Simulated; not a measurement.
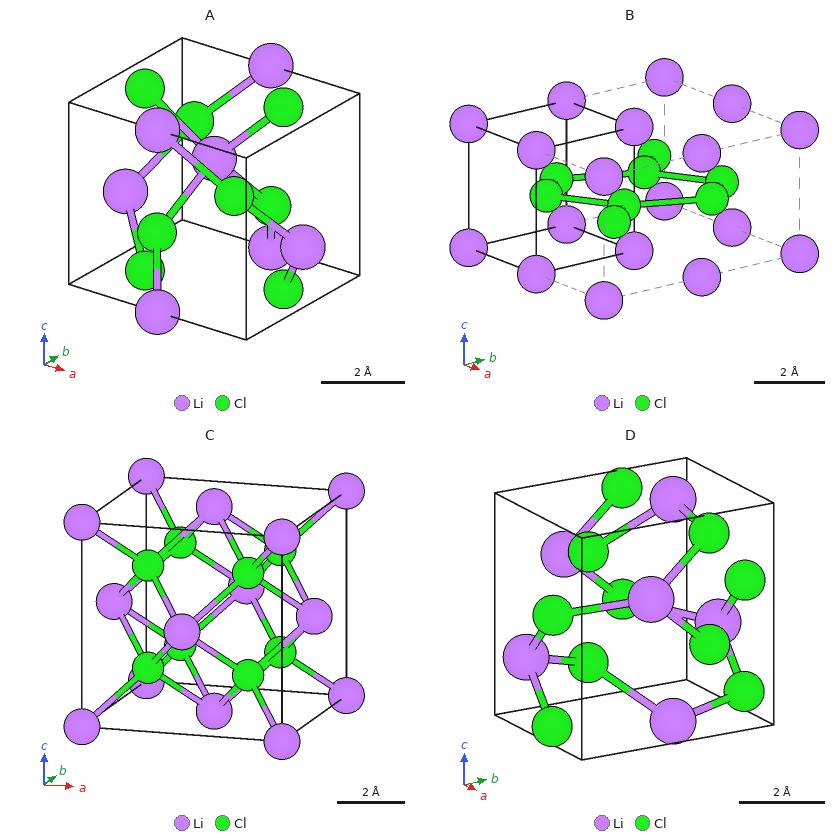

Four structures of LiCl2, each relaxed to rest (conventional cells in solid outline, small ones repeated, each panel with its own scale). Method: DFT PBE, scalar-relativistic, plane waves, PAW, without spin polarisation.

**What are the structures shown?**

A: 9 atoms a cell on a primitive hexagonal lattice, P6_422; B: AlB₂ type, P6/mmm; C: fluorite (CaF₂ type), Fm-3m; D: 9 atoms a cell on a primitive hexagonal lattice, P3_121.

**Rank them by energy, lowest first.**

D, then A (+166 meV/atom), C (+229 meV/atom) and B (+519 meV/atom), energies at zero smearing.

**Collect the results in a table.**

| panel | structure | E − E(lowest) (meV/atom) | volume (Å³/atom) | gap (eV) |
| --- | --- | --- | --- | --- |
| D | P3_121 | 0 | 23.3 | metal |
| A | P6_422 | 166 | 22.3 | metal |
| C | Fm-3m | 229 | 20.9 | metal |
| B | P6/mmm | 519 | 23.8 | metal |

Some of these may be structure types tried for this composition rather than known phases, and the most stable form need not be among them. Gaps are taken on the k-mesh, the band path or extra points of each run.

Cost: 4 timed runs behind this (PBE cell relaxation; inputs of 3 to 9 atoms) took 2.8 to 48 s of wall time each, on one thread of AMD EPYC 9R45 (Zen 5) or Arm Neoverse V1. The hosts were shared, so the times are rough. The program was a development build.
